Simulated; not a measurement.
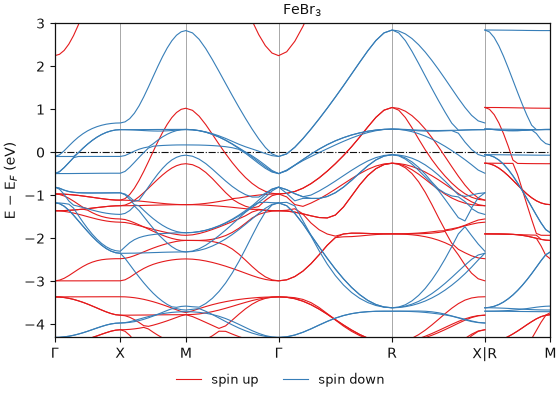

Write a caption that states what the plot shows.

Band structure of FeBr₃, space group Pm-3m (No. 221), 4 atoms in the cell, ReO3 type. Method: DFT PBEsol, scalar-relativistic, plane waves, PAW, spin-polarised, 6×6×6 k mesh, 420 eV cutoff. Energies are counted from the Fermi level.

A metal: bands cross the Fermi level along this path. Bands cross the Fermi level on every line of the path. At M the nearest levels lie 0.07 eV below and 0.17 eV above the Fermi level.

The structure was built from a prototype or by substitution, so it need not be a known phase.

The run behind this (4 atoms in its input, 3 SCF iterations) needed 15 s on 4 threads (processor not recorded). The program was a development build.
